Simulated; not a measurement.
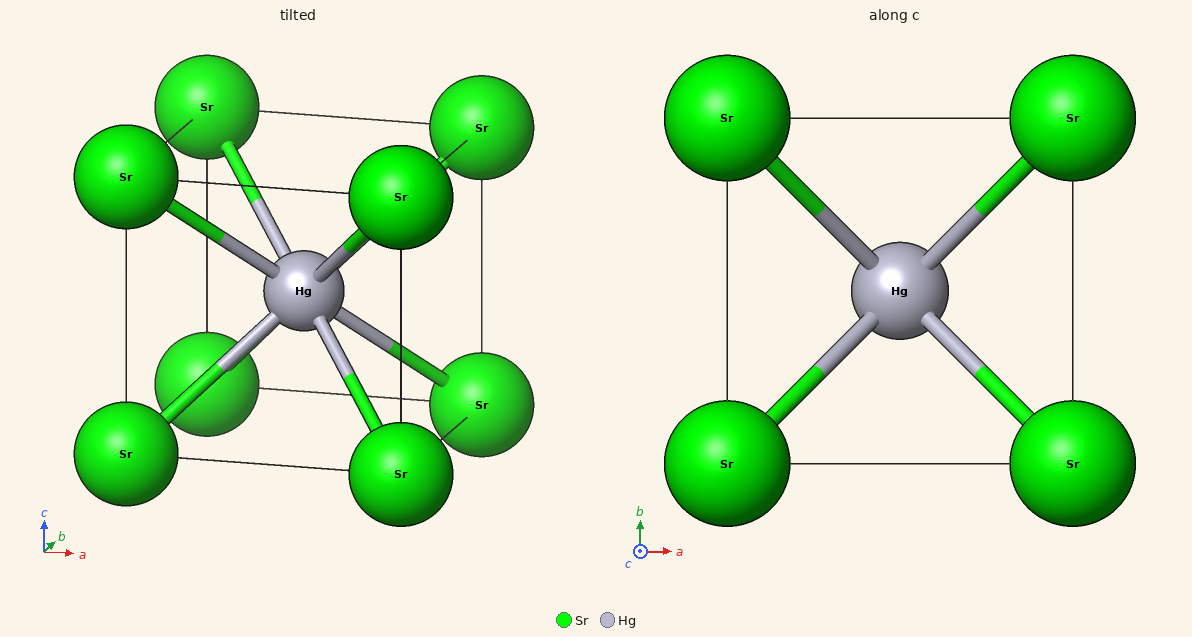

An orthographic ball-and-stick view of the structure, slightly off an axis and along the c axis. The conventional unit cell is outlined; an atom on or near a face, edge or corner is repeated at each equivalent position. Cell: a = 3.96 Å, b = 3.96 Å, c = 3.96 Å, α = 90.00°, β = 90.00°, γ = 90.00°.

Provenance: a structure type known for this compound. Earlier steps of the study may have refined or changed the cell and positions. The program was used for an electronic-structure calculation on it.

What is this?

Answer. The formula is SrHg. Space group Pm-3m (No. 221), lattice primitive cubic. It belongs to the family called caesium chloride (CsCl, B2) type. Counting shared atoms by their share gives 1 Sr, 1 Hg, or 2 atoms. Sr is linked to eight Hg in a cubic arrangement at about 3.4 Å. The coordination shell of Hg holds eight Sr in a cubic arrangement at about 3.4 Å. The bonds build a three-dimensional framework.

The calculation used DFT r2SCAN, scalar-relativistic, plane waves, PAW, with a cutoff energy of 500 eV, an 8×8×8 mesh of k-points, Gaussian smearing of 0.05 eV, no spin polarisation.

What does the calculation say: metal or gapped?

Answer. No gap: in this calculation bands cross the Fermi level.

What charge does Bader's analysis assign to each element?

Answer. Sr +1.32 e; Hg -1.32 e.

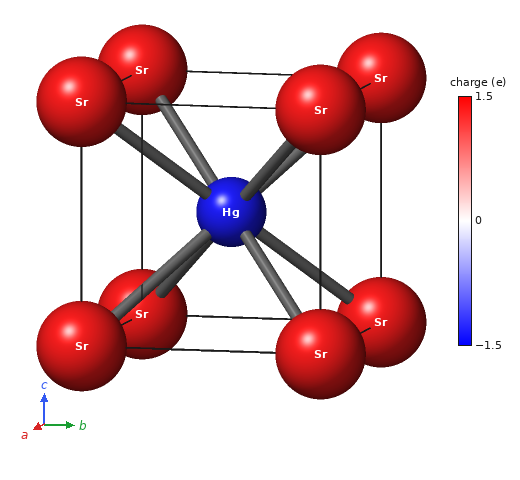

The atoms coloured by those charges. The run's cell of 2 atoms is drawn.

Are forces and stress small enough to call this relaxed?

Answer. Yes. All forces vanish to within 0.01 eV/Å. The pressure is 0.0 GPa, close to zero.

Run time: the r2SCAN single point behind this (2 atoms in its input) needed 8.6 s (wall time) on 2 threads (processor not recorded). The program was a development build.
